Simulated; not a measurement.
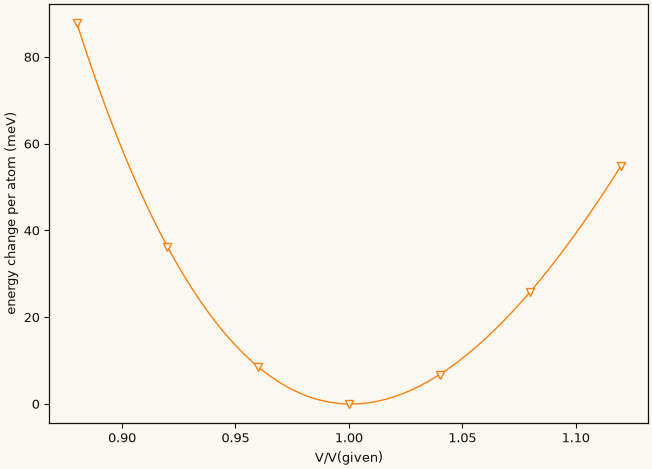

The figure shows the energy change per atom against V/V(given) for Bi, space group P6/mmm (No. 191).

The given structure:
```yaml
crystal:
  lattice:
    - [5.79102, 0.00000, 0.00000]
    - [-2.89551, 5.01517, 0.00000]
    - [0.00000, 0.00000, 3.40202]
  atoms:
    - { symbol: Bi, position: [0.00000, 0.00000, 0.00000] }
    - { symbol: Bi, position: [0.33333, 0.66667, 0.50000] }
    - { symbol: Bi, position: [0.66667, 0.33333, 0.50000] }
```

Method: plane-wave DFT, scalar-relativistic PAW made under PBE with cores redone for the functional, no dispersion; the given relaxed cell is scaled uniformly, energy at zero smearing counts from the unscaled cell, pressure at the given Fermi-Dirac smearing is positive in compression. Level: RPBE, no spin polarisation.

- wave cutoff: 420 eV
- smearing width: 0.1 eV
- k mesh: 7×7×10

V(given) is 32.93 Å³/atom.

This calculation gives: equilibrium volume 32.96 Å³/atom and bulk modulus 46.3 GPa.

Now the level changes from RPBE to LDA, each curve being scaled from that level's own relaxed cell. The second calculation uses k mesh 8×8×11. What happens?

The equilibrium volume falls from 32.96 to 29.55 Å³/atom (−10 %) and the bulk modulus rises from 46.3 to 62.9 GPa (+36 %). As usual, the local density approximation binds more tightly than this gradient-corrected functional.

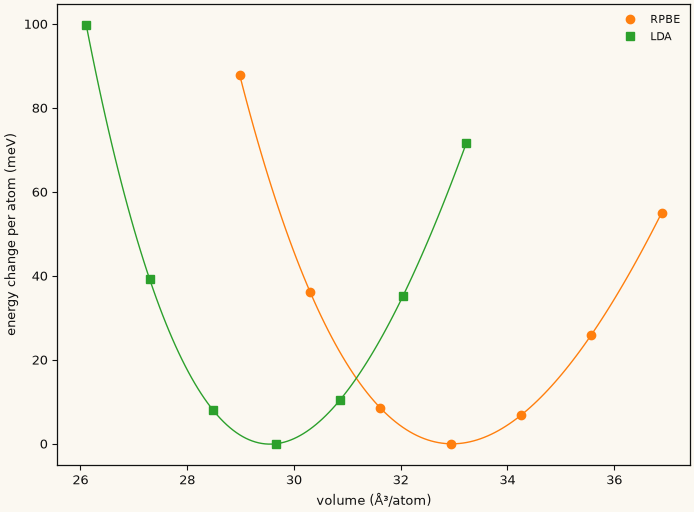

The two results together.

V0 and the bulk modulus come from third-order Birch–Murnaghan fits.

Cost: 14 timed runs behind this (inputs of 3 atoms) took 2.6 to 7.4 s of wall time each (median 4.7 s), on 2 threads of AMD EPYC 7R43 (Zen 3) or Intel Xeon Platinum 8488C (Sapphire Rapids). The hosts were shared, so the times are rough. The program was a development build.
